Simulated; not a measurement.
Geometry relaxation of Br

- system: Br (2 atoms in the cell)
- method: DFT, PBE, all-electron LAPW, scalar-relativistic, no spin polarisation

It belongs to a series of runs on one base structure; here: A7 relaxed under pressure, LAPW. Figures and captions count atoms from 1; the log counts them from 0 in places.

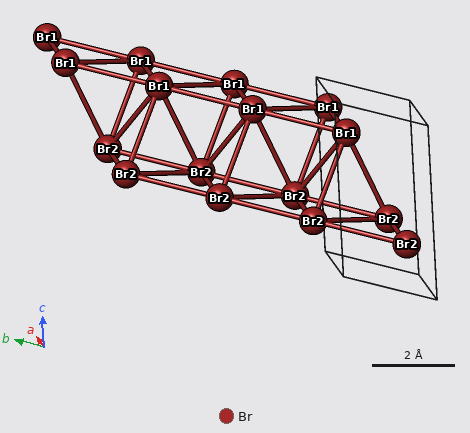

Figure 1. The input geometry (ball-and-stick view of the reduced cell, repeated 2 × 4 × 1, seen at an oblique angle; atoms are numbered from 1 in the order of the input). An atom can appear more than once, as a periodic image.

## Summary

| quantity | value |
| --- | --- |
| outcome | converged |
| space group (tolerance 0.01 Å) | Fm-3m (225) |
| electrons in bands | 50 |
| free energy | −141839.3379 eV |
| Fermi energy | 28.210 eV |
| pressure | 230.00 GPa |
| final volume | 21.45 Å³ |
| largest force (length of the vector) at the end | under 0.001 eV/Å |
| final cell | a = 4.290 Å, b = 4.290 Å, c = 4.290 Å, α = 33.53°, β = 33.53°, γ = 33.53° |
| hardware | 1 thread of AMD EPYC (Zen 5), 32 GiB of memory available, shared host |
| wall time | 50 s |
| peak memory | 0.97 GiB |

## Notes

The cell was relaxed to the target pressure of the input; what is minimised is then the enthalpy E + pV.

## Input file
```yaml
crystal:
  lattice:
    - [1.2376569097, -0.71456155, 4.0461416302]
    - [0.0, 1.4291231, 4.0461416302]
    - [-1.2376569097, -0.71456155, 4.0461416302]
  atoms:
    - { symbol: Br, position: [0.2500000197, 0.2500000197, 0.2500000197] }
    - { symbol: Br, position: [-0.2500000197, -0.2500000197, -0.2500000197] }
kpoints:
  mp_grid: { grid: [15, 15, 15] }
scf:
  occupations: { method: fermi_dirac, width: 0.05 }
hamiltonian:
  xc: pbe
  pseudopotentials: { kind: all_electron, lapw: { basis_error: 0.0005 } }
output:
  forces: true
  stress: true
  eigenvalues: true
relax:
  f_tol: 0.005
  max_steps: 12
  cell: { p_target: 230.0, stress_tol: 0.115 }
```

Command:
```bash
dft run input.yaml --threads 1 --pin off --max-ram 3584MiB --backend cpu --events-out ev --progress --plain --runs-dir out
```

## The program's output
```
The last accepted step is kept in [file] (removed where the run ends without a failure and the disk answers)
LAPW: plane waves up to 9.314 Å⁻¹, error target 5.0e-4 eV per atom; small_component_spin mean_spin; Br in spheres of 1.201 Å, 25 of its electrons in bands, Dirac shells [] (how accurate: hamiltonian.pseudopotentials.lapw.basis_error, Limitations)
Engine: dft, x86_64-unknown-linux-gnu
Pseudopotentials: kind: all_electron
Pseudopotential: Br, LAPW, valence charge 25, lapw/all_electron/scalar/gaussian/Br, Koelling and Harmon's equation, gaussian nucleus
Functional definition: PBE
  parameter kappa = 0.804
  parameter beta = 0.06672455060314922
  exchange = pbe_x(kappa = kappa, mu = beta*pi^2/3)
  correlation = pbe_c(beta = beta)
Crystal: 2 atoms, lattice volume = 21.470 Å³
Basis set: ecut = 330.49321662461375 eV, 293 PW (Γ), FFT grids on a1−a3, a2−a3, a3, exchange–correlation at level 2
Bands: 30, of which v1, the nominal top of the filled ones, is band 25 counted from 1 (24 counted from 0)
Symmetry: 24 space group operations
Space group: R-3m (ITA 166), of the structure as read, at distance tolerance 2.8e-5 Å
k-points: 344 of 3375
Non-local potential: Br, projectors of the file, none
Initial density: superposition of atomic densities (chi_scale 0.1, normalization cell)
Initial wavefunctions: plane waves of lowest kinetic energy (no species holds an atomic orbital)
Functional: x = pbe(κ = 0.804, μ = 0.2195149727645171), c = pbe(β = 0.06672455060314922)
iter 1 solved again at ethr=6.85e-5 eV; its pass at ethr=1.00e-1 eV (dr2=3.42e-2 eV) is discarded
SCF iter   1: F=—  HF=-141839.369152 eV  |F-HF|=—  |Δ(HF+E_count)|=         —  Δρ=1.72e-2  dr2=3.44e-2  ethr=6.85e-5  ⟨swp⟩=3.1  Hψ=68288  notcnv=0
preconditioner: auto → Kerker (q_TF=auto, 3.141 Å⁻¹)  [metal: Δε(μ)=0.010 eV  Ē_g=18.376 eV  σ=0.050 eV  W_gap=0.05  n_scr=16 (ndim 8)  ℏωp=30.0 eV  f_vac=0.000  D(μ)=0.70/eV (n_scr^D=2)]
SCF iter   2: F=—  HF=-141839.359661 eV  |F-HF|=—  |Δ(HF+E_count)|=   9.49e-3  Δρ=1.10e-2  dr2=1.54e-2  ethr=6.85e-5  ⟨swp⟩=2.0  Hψ=29920  notcnv=0
SCF iter   3: F=—  HF=-141839.360343 eV  |F-HF|=—  |Δ(HF+E_count)|=   6.82e-4  Δρ=4.40e-3  dr2=3.06e-3  ethr=3.08e-5  ⟨swp⟩=2.0  Hψ=29930  notcnv=0
SCF iter   4: F=—  HF=-141839.360434 eV  |F-HF|=—  |Δ(HF+E_count)|=   9.19e-5  Δρ=1.64e-3  dr2=5.10e-4  ethr=6.11e-6  ⟨swp⟩=2.0  Hψ=29937  notcnv=0
iter 5 solved again at ethr=2.53e-8 eV; its pass at ethr=1.02e-6 eV (dr2=1.26e-5 eV) is discarded
SCF iter   5: F=—  HF=-141839.360539 eV  |F-HF|=—  |Δ(HF+E_count)|=   1.05e-4  Δρ=3.55e-4  dr2=1.26e-5  ethr=2.53e-8  ⟨swp⟩=2.0  Hψ=50943  notcnv=0
SCF iter   6: F=—  HF=-141839.360544 eV  |F-HF|=—  |Δ(HF+E_count)|=   4.81e-6  Δρ=4.90e-5  dr2=2.51e-7  ethr=2.52e-8  ⟨swp⟩=2.0  Hψ=29917  notcnv=0
SCF iter   7: F=-141839.360544 eV  HF=-141839.360544 eV  |F-HF|=2.82e-9  |Δ(HF+E_count)|=   6.59e-8  Δρ=4.78e-6  dr2=1.77e-9  ethr=5.02e-10  ⟨swp⟩=3.0  Hψ=31258  notcnv=0
SCF 1 converged in 7 iterations: F = -141839.360544 eV  dr2 = 1.77e-9
relax step   1: F+E_penalty+E_count = -141839.36054417 eV  Δ(F+E_penalty+E_count) = +0.000e0 eV  max|allowed force component| = 0.000e0 eV/Å  Δτ_max = 0.0000 Å  P = +229.429 GPa  Ω = 21.470 Å³  (7 SCF iters, accepted)
Crystal: 2 atoms, lattice volume = 21.441 Å³
Basis set: ecut = 330.79279548004854 eV, 293 PW (Γ), FFT grids on a1−a3, a2−a3, a3, exchange–correlation at level 2
Initial density: handed on by an earlier stage of this run
Initial wavefunctions: those handed on with the density
iter 1 solved again at ethr=1.77e-11 eV; its pass at ethr=1.00e-1 eV (dr2=8.83e-9 eV) is discarded
SCF iter   1: F=—  HF=-141839.318692 eV  |F-HF|=—  |Δ(HF+E_count)|=         —  Δρ=2.95e-5  dr2=8.94e-8  ethr=1.77e-11  ⟨swp⟩=6.4  Hψ=66442  notcnv=0
preconditioner: auto → Kerker (q_TF=auto, 3.142 Å⁻¹)  [metal: Δε(μ)=0.015 eV  Ē_g=18.373 eV  σ=0.050 eV  W_gap=0.08  n_scr=16 (ndim 8)  ℏωp=30.0 eV  f_vac=0.000  D(μ)=0.70/eV (n_scr^D=2)]
SCF iter   2: F=-141839.318693 eV  HF=-141839.318693 eV  |F-HF|=2.39e-8  |Δ(HF+E_count)|=   2.33e-7  Δρ=2.00e-5  dr2=4.55e-8  ethr=1.77e-11  ⟨swp⟩=2.4  Hψ=30084  notcnv=0
SCF 2 converged in 2 iterations: F = -141839.318693 eV  dr2 = 4.55e-8
relax step   2: F+E_penalty+E_count = -141839.31869253 eV  Δ(F+E_penalty+E_count) = +4.185e-2 eV  max|allowed force component| = 5.385e-28 eV/Å  Δτ_max = 0.0000 Å  P = +230.482 GPa  Ω = 21.441 Å³  (2 SCF iters, accepted)
Crystal: 2 atoms, lattice volume = 21.454 Å³
Basis set: ecut = 330.6556635957377 eV, 293 PW (Γ), FFT grids on a1−a3, a2−a3, a3, exchange–correlation at level 2
iter 1 solved again at ethr=7.19e-11 eV; its pass at ethr=1.00e-1 eV (dr2=3.59e-8 eV) is discarded
SCF iter   1: F=—  HF=-141839.337862 eV  |F-HF|=—  |Δ(HF+E_count)|=         —  Δρ=6.73e-6  dr2=4.40e-9  ethr=7.19e-11  ⟨swp⟩=5.6  Hψ=57455  notcnv=0
preconditioner: auto → Kerker (q_TF=auto, 3.141 Å⁻¹)  [metal: Δε(μ)=0.015 eV  Ē_g=18.367 eV  σ=0.050 eV  W_gap=0.07  n_scr=16 (ndim 8)  ℏωp=30.0 eV  f_vac=0.000  D(μ)=0.70/eV (n_scr^D=2)]
SCF iter   2: F=-141839.337862 eV  HF=-141839.337862 eV  |F-HF|=8.15e-10  |Δ(HF+E_count)|=   2.09e-7  Δρ=4.54e-6  dr2=2.26e-9  ethr=8.81e-12  ⟨swp⟩=2.0  Hψ=29916  notcnv=0
SCF 3 converged in 2 iterations: F = -141839.337862 eV  dr2 = 2.26e-9
relax step   3: F+E_penalty+E_count = -141839.33786209 eV  Δ(F+E_penalty+E_count) = -1.917e-2 eV  max|allowed force component| = 0.000e0 eV/Å  Δτ_max = 0.0000 Å  P = +229.999 GPa  Ω = 21.454 Å³  (2 SCF iters, accepted)
iter 1 solved again at ethr=4.05e-12 eV; its pass at ethr=1.00e-1 eV (dr2=2.02e-9 eV) is discarded
SCF iter   1: F=—  HF=-141839.337862 eV  |F-HF|=—  |Δ(HF+E_count)|=         —  Δρ=4.50e-6  dr2=2.04e-9  ethr=5.46e-12 (applied; sched 4.05e-12)  ⟨swp⟩=2.0  Hψ=47529  notcnv=0
SCF iter   2: F=-141839.337862 eV  HF=-141839.337862 eV  |F-HF|=3.49e-10  |Δ(HF+E_count)|=   2.07e-7  Δρ=2.96e-6  dr2=9.84e-10  ethr=4.05e-12  ⟨swp⟩=2.0  Hψ=29916  notcnv=0
SCF 4 converged in 2 iterations: F = -141839.337862 eV  dr2 = 9.84e-10
relax step   4: F+E_penalty+E_count = -141839.33786211 eV  Δ(F+E_penalty+E_count) = -1.962e-8 eV  max|allowed force component| = 0.000e0 eV/Å  Δτ_max = 0.0000 Å  P = +229.999 GPa  Ω = 21.454 Å³  stress off target by 2.57e-3 GPa  SCF on the basis re-selected at this cell (its energy is not comparable with the rows above)  (2 SCF iters)
```

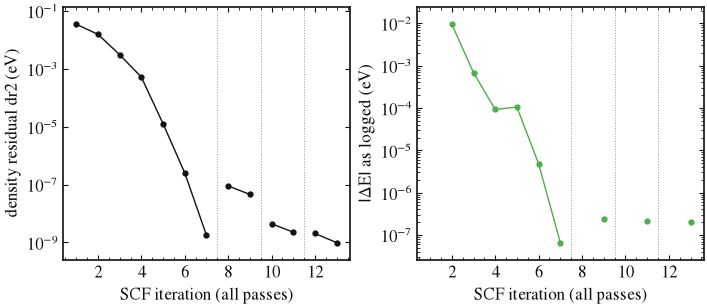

Figure 2. Convergence of the self-consistent field: density residual dr2 and size of the energy change against the SCF iteration. The dotted lines part the SCF passes of the relaxation: geometry steps, rejected trials and re-solves on a re-selected basis. The passes take 7, 2, 2 and 2 iterations.

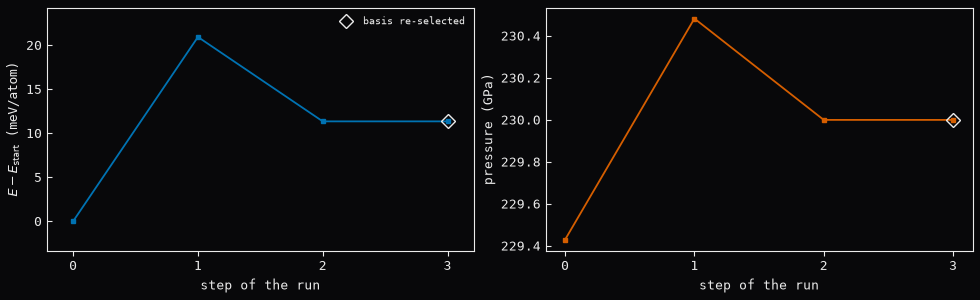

Figure 3. Progress of the relaxation, step by step (the first geometry is step 0 here and step 1 in the log). After 2 geometry steps the energy has risen by 11.3 meV per atom. All forces vanish by symmetry, so only the cell relaxes. The pressure goes from 229.43 to 230.00 GPa. No atom moves by more than 0.005 Å relative to the cell. A last SCF at the same geometry on a re-selected plane-wave basis shifts the energy by next to nothing (0.0 meV per atom).

```
basis re-selected at this cell: Δ(F+E_penalty+E_count) = -1.962e-8 eV, ΔP = -0.000 GPa vs the last step (what re-selecting the basis moved, after the strain that the cell walked since its last selection, with what the two solves' SCF thresholds leave and, on support functions, any second-order correction that the steps lacked; it is no measure of the basis error at this ecutwfc). This SCF's stress stands 2.57e-3 GPa from its target on what of the cell is left free (relax.cell.stress_tol is 1.15e-1 GPa) and its largest allowed force component is 0.00e0 eV/Å (relax.f_tol is 5.00e-3 eV/Å): within both
SCF converged after 2 iterations
Free energy (F): -141839.337862 eV
Harris-Foulkes:  -141839.337862 eV  (|F-HF|=3.49e-10)
Internal energy: -141839.332084 eV  (E = F + TS)
E sigma→0 (E₀):  -141839.334973 eV
Entropy (-TS):   -0.005779 eV (-2.889 meV/atom)
Fermi energy:    28.210081 eV
--- Per-component energies (eV) ---
  E_band       = -2987.296992
  E_kinetic    = 145494.069550
  E_xc         = -5038.643645
  E_electrostatic = -282294.757989  (all electrons and nuclei)
  E_smearing   = -0.005779  (= −TS)
  E_closure    = 0.000000  (closes the sum)
  E_atoms      = -141847.055838  (free atoms, spherical and without spin; not in F)
  Σ components = -141839.337862   (vs F -141839.337862, Δ=0.00e0)
  Basis errors (estimates in eV, not in F): energy 1.3e-4 per atom: plane waves 1.2e-4 (6.4e-5 summed), levels above the bands 6.6e-97, relativity 2.4e-8, radial functions 9.2e-7, core shells 3.4e-14; eigenvalues (radial functions only) 9.0e-7; not estimated: angular momenta, meshes, grids; target (lapw.basis_error) 5.0e-4; muffin-tin radii Br 1.200 Å
--- Forces (eV/Å), atoms counted from 1 ---
  atom   1  Br     0.00000000     0.00000000     0.00000000
  atom   2  Br     0.00000000     0.00000000     0.00000000
  max |Σ_I F_I| component: 6.73e-29 eV/Å
--- Stress (GPa, compression-positive) ---
      229.997901      -0.000000       0.000000
       -0.000000     229.997901      -0.000000
        0.000000      -0.000000     230.002568
  P = ⅓ Tr σ = 229.9995 GPa (2299.995 kbar)
--- Band table (eV; the first three rows and the last of 344) ---
  k-point 0: bands = ["-206.6309", "-206.6307", "-142.0582", "-142.0566", "-142.0566", "-142.0561", "-142.0561", "-142.0557", "-35.4099", "-35.4099", "-35.4097", "-35.4052", "-35.4052", "-35.4013", "-35.3811", "-35.3811", "-35.3538", "-35.3538", "1.8872", "9.0439", "13.2208", "29.7959", "29.7959", "32.5431", "32.5761", "32.5761", "38.5133", "39.0491", "39.0491", "40.5111"]
  k-point 1: bands = ["-206.6309", "-206.6307", "-142.0582", "-142.0567", "-142.0566", "-142.0562", "-142.0561", "-142.0557", "-35.4102", "-35.4082", "-35.4081", "-35.4054", "-35.4030", "-35.4001", "-35.3816", "-35.3805", "-35.3551", "-35.3544", "2.0320", "9.1401", "13.4023", "28.5732", "29.4927", "31.5767", "32.0806", "32.3790", "37.8573", "39.5757", "39.6235", "39.6681"]
  k-point 2: bands = ["-206.6309", "-206.6307", "-142.0580", "-142.0569", "-142.0566", "-142.0565", "-142.0562", "-142.0557", "-35.4112", "-35.4066", "-35.4038", "-35.4037", "-35.3970", "-35.3959", "-35.3830", "-35.3786", "-35.3590", "-35.3561", "2.4657", "9.4300", "13.9408", "25.9448", "28.7713", "29.3308", "30.9633", "31.8416", "36.2494", "38.4734", "41.1555", "41.7239"]
  k-point 343: bands = ["-206.6308", "-206.6308", "-142.0570", "-142.0569", "-142.0564", "-142.0564", "-142.0563", "-142.0563", "-35.4080", "-35.4056", "-35.4007", "-35.4004", "-35.3998", "-35.3993", "-35.3776", "-35.3767", "-35.3697", "-35.3687", "4.1283", "4.3208", "22.1619", "22.7054", "28.8256", "29.6804", "30.7486", "31.4654", "38.5634", "39.4730", "40.8924", "41.0227"]
--- Relaxed structure (3 steps of the walk, 3 accepted, 1 SCFs on fresh bases) ---
  F+E_penalty+E_count = -141839.33786211 eV   max|allowed force component| = 0.000e0 eV/Å   (the final SCF, on the basis selected at the relaxed cell)
  cell:  # Å, volume = 21.4542 Å³
    - [1.2373458585072339, -0.7143819644898199, 4.045193310540254]
    - [-4.144503983435925e-33, 1.4287639289796403, 4.045193310540254]
    - [-1.2373458585072339, -0.7143819644898199, 4.045193310540254]
  atoms:
    - { symbol: Br, position: [0.24999999999999994, 0.24999999999999994, 0.24999999999999994] }
    - { symbol: Br, position: [-0.24999999999999994, -0.24999999999999994, -0.24999999999999994] }
```

## Trajectory as extended XYZ (Å, eV, eV/Å), 4 frames, from step=1 to step=4
```
2
Lattice="1.2377 -0.7146 4.0461 0.0000 1.4291 4.0461 -1.2377 -0.7146 4.0461" Properties=species:S:1:pos:R:3:forces:R:3 step=1 energy=-141839.36054 pressure_GPa=229.43
Br    0.0000    0.0000    3.0346    0.0000   0.0000   0.0000
Br    0.0000    0.0000   -3.0346    0.0000   0.0000   0.0000
2
Lattice="1.2371 -0.7142 4.0444 0.0000 1.4285 4.0444 -1.2371 -0.7142 4.0444" Properties=species:S:1:pos:R:3:forces:R:3 step=2 energy=-141839.31869 pressure_GPa=230.48
Br    0.0000    0.0000    3.0333    0.0000   0.0000   0.0000
Br    0.0000    0.0000   -3.0333    0.0000   0.0000   0.0000
2
Lattice="1.2373 -0.7144 4.0452 0.0000 1.4288 4.0452 -1.2373 -0.7144 4.0452" Properties=species:S:1:pos:R:3:forces:R:3 step=3 energy=-141839.33786 pressure_GPa=230.00
Br    0.0000    0.0000    3.0339    0.0000   0.0000   0.0000
Br    0.0000    0.0000   -3.0339    0.0000   0.0000   0.0000
2
Lattice="1.2373 -0.7144 4.0452 0.0000 1.4288 4.0452 -1.2373 -0.7144 4.0452" Properties=species:S:1:pos:R:3:forces:R:3 step=4 energy=-141839.33786 pressure_GPa=230.00
Br    0.0000    0.0000    3.0339    0.0000   0.0000   0.0000
Br    0.0000    0.0000   -3.0339    0.0000   0.0000   0.0000
```
